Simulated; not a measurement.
# Run report: Li, geometry relaxation

System: Li (1 atom in the cell).
Method: DFT, PBEsol, PAW with the program's default frozen-core files, scalar-relativistic, no spin polarisation.

The structure was built on a prototype by a generator; it need not be a known phase. Its volume is 0.71 times that of the source entry. It belongs to a series of runs on one base structure; here: fcc relaxed under pressure, PAW files. Figures and captions count atoms from 1; the log counts them from 0 in places.

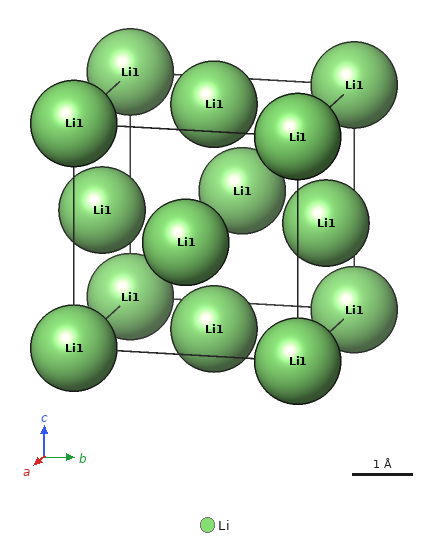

The input geometry (spheres-only view of the cell 4 times as large as that of the calculation, set on its symmetry axes, seen slightly off an axis; atoms are numbered from 1 in the order of the input). An atom can appear more than once, as a periodic image.

## Results in brief

```csv
quantity,value
outcome,converged
space group (tolerance 0.01 Å),Fm-3m (225)
electrons treated,3
free energy,−202.8866 eV
Fermi energy,2.256 eV
pressure,8.03 GPa
final volume,14.42 Å³
largest force (length of the vector) at the end,under 0.001 eV/Å
final cell,"a = 2.732 Å, b = 2.732 Å, c = 2.732 Å, α = 60.00°, β = 60.00°, γ = 60.00°"
hardware,"1 thread of AMD EPYC (Zen 5), 32 GiB of memory available, shared host"
wall time,0.96 s
peak memory,0.34 GiB
```

## Notes

The cell was relaxed to the target pressure of the input; what is minimised is then the enthalpy E + pV.

## Input
```yaml
crystal:
  lattice:
    - [0.0, 1.9320053967, 1.9320053967]
    - [1.9320053967, 0.0, 1.9320053967]
    - [1.9320053967, 1.9320053967, 0.0]
  atoms:
    - { symbol: Li, position: [0.0, 0.0, 0.0] }
kpoints:
  mp_grid: { grid: [17, 17, 17] }
scf:
  occupations: { method: fermi_dirac, width: 0.05 }
hamiltonian:
  xc: pbesol
  pseudopotentials: { kind: paw }
output:
  forces: true
  stress: true
  eigenvalues: true
  write_density: true
  write_potential: true
  elf: true
  volumetric_format: npy
relax:
  f_tol: 0.005
  max_steps: 40
  cell: { p_target: 8.0, stress_tol: 0.03 }
```

Launch command:
```bash
dft run input.yaml --threads 1 --pin off --max-ram 3584MiB --backend cpu --events-out ev --progress --plain --runs-dir out
```

## What the program printed
```
Engine: dft, x86_64-unknown-linux-gnu
Pseudopotentials: kind: paw
Pseudopotential: Li, paw, valence charge 3, recommended cutoff 420 eV (normal), Li.paw
Functional definition: PBEsol
  exchange = pbesol_x
  correlation = pbesol_c
Crystal: 1 atoms, lattice volume = 14.423 Å³
Basis set: ecut = 420 eV, 283 PW (Γ), exchange–correlation on 40×40×40 points (8 copies of the dense FFT grid, shifted against one another)
Bands: 6, of which v1, the nominal top of the filled ones, is band 2 counted from 1 (1 counted from 0)
Symmetry: 48 space group operations
Space group: Fm-3m (ITA 225), of the structure as read, at distance tolerance 2.4e-5 Å
k-points: 165 of 4913
Non-local potential: Li, projectors of the file, l = 0: 3, l = 1: 2, l = 2: 1
PAW form: soft (Blöchl's): semilocal exchange-correlation on the pseudo side does not see the compensation charge
PAW one-centre angular grid: Li, 110 points (default); XC on 64 Gauss nodes
Initial density: superposition of atomic densities (neutral atoms: chi_scale 0, normalization atom), corrected by the library's trained network
Initial wavefunctions: pseudopotential atomic-orbital guess
Functional: x = pbesol(κ = 0.804, μ = 0.12345679012345678), c = pbesol(β = 0.046)
SCF iter   1: F=—  HF=-202.887248 eV  |F-HF|=—  |Δ(HF+E_count)|=         —  Δρ=1.88e-3  dr2=1.78e-4  ethr=1.77e-3  ⟨swp⟩=4.3  Hψ=7552  notcnv=0
preconditioner: auto → none  [metal: Δε(μ)=0.020 eV  Ē_g=13.096 eV  σ=0.050 eV  W_gap=0.10  n_scr=0 (ndim 8)  ℏωp=9.8 eV  f_vac=0.000  D(μ)=0.59/eV (n_scr^D=0)]
SCF iter   2: F=—  HF=-202.886704 eV  |F-HF|=—  |Δ(HF+E_count)|=   5.44e-4  Δρ=7.33e-4  dr2=2.66e-5  ethr=5.93e-6  ⟨swp⟩=2.2  Hψ=2550  notcnv=0
SCF iter   3: F=—  HF=-202.886611 eV  |F-HF|=—  |Δ(HF+E_count)|=   9.33e-5  Δρ=2.33e-5  dr2=3.72e-8  ethr=8.87e-7  ⟨swp⟩=2.0  Hψ=1215  notcnv=0
iter 4 did not close the SCF: its close was put off for the readings that it lacked (scf_convergence_deferred on its scf_iter line)
SCF iter   4: F=-202.886611 eV  HF=-202.886611 eV  |F-HF|=1.89e-9  |Δ(HF+E_count)|=   1.61e-7  Δρ=3.27e-6  dr2=8.29e-10  ethr=1.24e-9  ⟨swp⟩=2.0  Hψ=1197  notcnv=0
iter 5 did not close the SCF: its close was put off for the readings that it lacked (scf_convergence_deferred on its scf_iter line)
SCF iter   5: F=-202.886611 eV  HF=-202.886611 eV  |F-HF|=1.45e-12  |Δ(HF+E_count)|=   1.91e-9  Δρ=1.00e-7  dr2=8.75e-13  ethr=2.76e-11  ⟨swp⟩=1.6  Hψ=1049  notcnv=0
SCF iter   6: F=-202.886611 eV  HF=-202.886611 eV  |F-HF|=2.84e-14  |Δ(HF+E_count)|=  1.56e-12  Δρ=2.12e-9  dr2=3.94e-16  ethr=1.00e-12  ⟨swp⟩=2.8  Hψ=3132  notcnv=0
SCF 1 converged in 6 iterations: F = -202.886611 eV  dr2 = 3.94e-16
  greatest PAW one-centre occupation: 1.000 electrons in one spin orbital (limit 2), on the Li atom at site 0 (counted from 0), in its partial waves of l = 0
relax step   1: F+E_penalty+E_count = -202.88661071 eV  Δ(F+E_penalty+E_count) = +0.000e0 eV  max|allowed force component| = 0.000e0 eV/Å  Δτ_max = 0.0000 Å  P = +8.029 GPa  Ω = 14.423 Å³  (6 SCF iters, accepted)
Initial density: handed on by an earlier stage of this run
Initial wavefunctions: pseudopotential atomic-orbital guess (no wavefunctions were taken with the density)
iter 1 solved again at ethr=1.12e-10 eV; its pass at ethr=3.10e-3 eV (dr2=3.35e-9 eV) is discarded
SCF iter   1: F=—  HF=-202.886611 eV  |F-HF|=—  |Δ(HF+E_count)|=         —  Δρ=1.39e-7  dr2=9.65e-13  ethr=1.12e-10  ⟨swp⟩=3.2  Hψ=10803  notcnv=0
preconditioner: auto → none  [metal: Δε(μ)=0.020 eV  Ē_g=13.094 eV  σ=0.050 eV  W_gap=0.10  n_scr=0 (ndim 8)  ℏωp=9.8 eV  f_vac=0.000  D(μ)=0.59/eV (n_scr^D=0)]
SCF iter   2: F=-202.886611 eV  HF=-202.886611 eV  |F-HF|=8.53e-14  |Δ(HF+E_count)|=   2.31e-7  Δρ=7.34e-8  dr2=2.62e-13  ethr=1.00e-12  ⟨swp⟩=5.6  Hψ=4570  notcnv=0
SCF 2 converged in 2 iterations: F = -202.886611 eV  dr2 = 2.62e-13
relax step   2: F+E_penalty+E_count = -202.88661071 eV  Δ(F+E_penalty+E_count) = +1.705e-13 eV  max|allowed force component| = 0.000e0 eV/Å  Δτ_max = 0.0000 Å  P = +8.029 GPa  Ω = 14.423 Å³  stress off target by 2.90e-2 GPa  SCF on the basis re-selected at this cell (its energy is not comparable with the rows above)  (2 SCF iters)
```

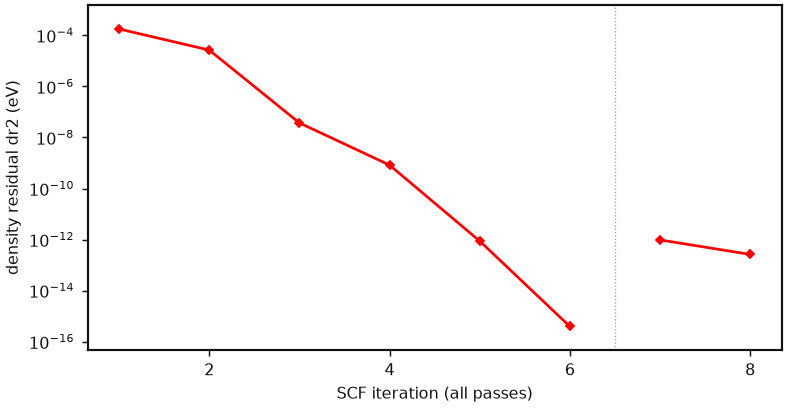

Convergence of the self-consistent field: density residual dr2 against the SCF iteration. The dotted lines part the SCF passes of the relaxation: geometry steps, rejected trials and re-solves on a re-selected basis. The passes take 6 and 2 iterations.

```
basis re-selected at this cell: Δ(F+E_penalty+E_count) = +1.705e-13 eV, ΔP = -0.000 GPa vs the last step (what re-selecting the basis moved, of the pressure what is left beyond the Pulay correction that the steps carried, after the strain that the cell walked since its last selection, with what the two solves' SCF thresholds leave and, on support functions, any second-order correction that the steps lacked; it is no measure of the basis error at this ecutwfc). This SCF's stress stands 2.90e-2 GPa from its target on what of the cell is left free (relax.cell.stress_tol is 3.00e-2 GPa) and its largest allowed force component is 0.00e0 eV/Å (relax.f_tol is 5.00e-3 eV/Å): within both
SCF converged after 2 iterations
Free energy (F): -202.886611 eV
Harris-Foulkes:  -202.886611 eV  (|F-HF|=8.53e-14)
Internal energy: -202.881857 eV  (E = F + TS)
E sigma→0 (E₀):  -202.884234 eV
Entropy (-TS):   -0.004754 eV (-4.754 meV/atom)
Fermi energy:    2.256051 eV
--- Per-component energies (eV) ---
  E_band       = -85.410669
  E_kinetic    = 22.545020
  E_local      = -121.079145  (includes V_loc(G=0)·N_el)
  E_nonlocal   = -33.015296
  E_hartree    = 35.663556
  E_xc         = -10.486272
  E_vxc        = -13.600565  (∫ρ·V_xc dr)
  E_paw        = -19.622838  (= ΣΔE_a)
  E_vpaw       = -11.587801  (= ΣTr[D̂ρ^β])
  E_aug_tail   = 0.000002  (compensation charges beyond the density's cutoff)
  E_ewald      = -76.886884
  E_smearing   = -0.004754  (= −TS)
  E_closure    = 0.000000  (closes the sum)
  Σ components = -202.886611   (vs F -202.886611, Δ=0.00e0)
--- Forces (eV/Å), atoms counted from 1 ---
  atom   1  Li     0.00000000    -0.00000000     0.00000000
  max |Σ_I F_I| component: 4.60e-31 eV/Å
--- Stress (GPa, compression-positive) ---
        8.028962      -0.000000       0.000000
       -0.000000       8.028962       0.000000
        0.000000       0.000000       8.028962
  P = ⅓ Tr σ = 8.0290 GPa (80.290 kbar)
--- Band table (eV; the first three rows and the last of 165) ---
  k-point 0: bands = ["-43.1474", "-1.6627", "20.5612", "20.5612", "20.5612", "24.8976"]
  k-point 1: bands = ["-43.1451", "-1.5954", "19.6019", "20.3539", "20.3539", "24.1552"]
  k-point 2: bands = ["-43.1384", "-1.3932", "17.5022", "19.8925", "19.8925", "24.0961"]
  k-point 164: bands = ["-43.0574", "5.8754", "6.8811", "8.0184", "14.3345", "23.6456"]
--- Relaxed structure (1 steps of the walk, 1 accepted, 1 SCFs on fresh bases) ---
  F+E_penalty+E_count = -202.88661071 eV   max|allowed force component| = 0.000e0 eV/Å   (the final SCF, on the basis selected at the relaxed cell)
  cell:  # Å, volume = 14.4230 Å³
    - [0.0, 1.9320053967, 1.9320053967]
    - [1.9320053967, 0.0, 1.9320053967]
    - [1.9320053967, 1.9320053967, 0.0]
  atoms:
    - { symbol: Li, position: [0.0, 0.0, 0.0] }
```

## File rho_z.tsv
```
# z_ang	rho[e/angstrom^3]
# format = dft-planar-average/11
# lattice	0.000000000	1.932005397	1.932005397
# lattice	1.932005397	0.000000000	1.932005397
# lattice	1.932005397	1.932005397	0.000000000
# sites	1
# site	3	0.000000000	0.000000000	0.000000000
0.000000	5.895178e-1
0.136613	5.353819e-1
0.273227	4.019056e-1
0.409840	2.538331e-1
0.546454	1.466218e-1
0.683067	9.552008e-2
0.819680	8.067210e-2
0.956294	7.788916e-2
1.092907	7.729481e-2
1.229521	7.738275e-2
1.366134	7.750758e-2
1.502748	7.738275e-2
1.639361	7.729481e-2
1.775974	7.788916e-2
1.912588	8.067210e-2
2.049201	9.552008e-2
2.185815	1.466218e-1
2.322428	2.538331e-1
2.459041	4.019056e-1
2.595655	5.353819e-1
```

## File v_z.tsv
```
# z_ang	v_es[eV]	v_tot[eV]
# format = dft-planar-average/11
# xc	pbesol
# density_cutoff_ev	1680
# datasets	Li=:simpson_from_first_knot:soft
# lattice	0.000000000	1.932005397	1.932005397
# lattice	1.932005397	0.000000000	1.932005397
# lattice	1.932005397	1.932005397	0.000000000
# sites	1
# site	3	0.000000000	0.000000000	0.000000000
0.000000	-3.720736e0	-1.200042e1
0.136613	-3.451877e0	-1.167897e1
0.273227	-2.704155e0	-1.076202e1
0.409840	-1.625955e0	-9.428813e0
0.546454	-3.759919e-1	-7.905284e0
0.683067	8.983936e-1	-6.395287e0
0.819680	2.006985e0	-5.179270e0
0.956294	2.743830e0	-4.477560e0
1.092907	3.141271e0	-4.130362e0
1.229521	3.383957e0	-3.881113e0
1.366134	3.472745e0	-3.777664e0
1.502748	3.383957e0	-3.881113e0
1.639361	3.141271e0	-4.130362e0
1.775974	2.743830e0	-4.477560e0
1.912588	2.006985e0	-5.179270e0
2.049201	8.983936e-1	-6.395287e0
2.185815	-3.759919e-1	-7.905284e0
2.322428	-1.625955e0	-9.428813e0
2.459041	-2.704155e0	-1.076202e1
2.595655	-3.451877e0	-1.167897e1
```

## Trajectory as extended XYZ (Å, eV, eV/Å), 2 frames, from step=1 to step=2
```
1
Lattice="0.0000 1.9320 1.9320 1.9320 0.0000 1.9320 1.9320 1.9320 0.0000" Properties=species:S:1:pos:R:3:forces:R:3 step=1 energy=-202.88661 pressure_GPa=8.03
Li    0.0000    0.0000    0.0000    0.0000   0.0000   0.0000
1
Lattice="0.0000 1.9320 1.9320 1.9320 0.0000 1.9320 1.9320 1.9320 0.0000" Properties=species:S:1:pos:R:3:forces:R:3 step=2 energy=-202.88661 pressure_GPa=8.03
Li    0.0000    0.0000    0.0000    0.0000   0.0000   0.0000
```

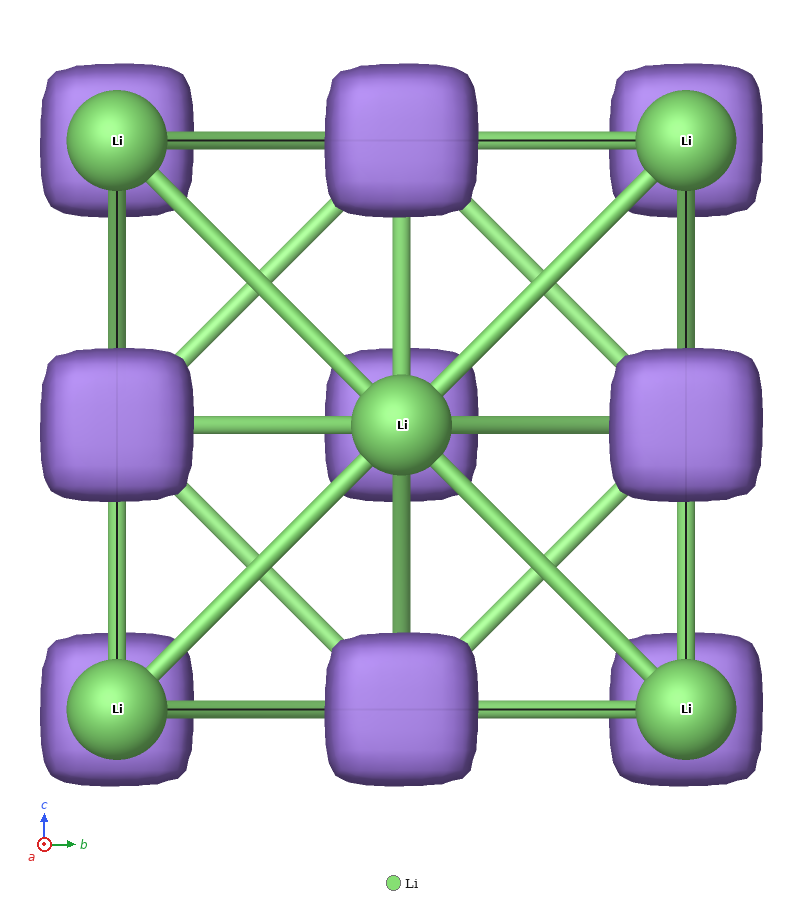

Isosurface of the ELF at 0.7 (purple), seen along the a axis. Only the valence region is drawn (cores and ρ < 0.01 e/Å³ removed). Sticks mark near contacts. The outline is the cell set on symmetry axes. Values along the shortest contacts: Li–Li (2.73 Å): the ELF is about 0.50 at the midpoint (nearly free electrons, as in a simple metal). Core electrons are frozen (PAW), so the fields are smoothed inside the atomic spheres.

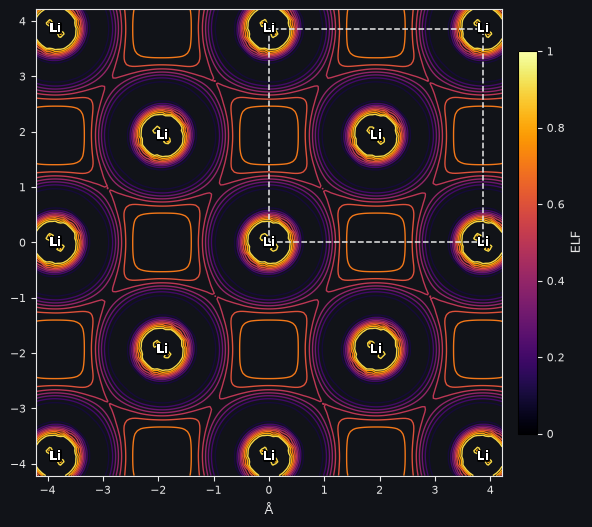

Electron localisation function on the (100) plane of the conventional cell. Li–Li (2.73 Å): the ELF is about 0.50 at the midpoint, which marks metallic bonding.The strong features right at Li lie inside the PAW spheres (semicore, d or f shells) and say nothing about bonding.
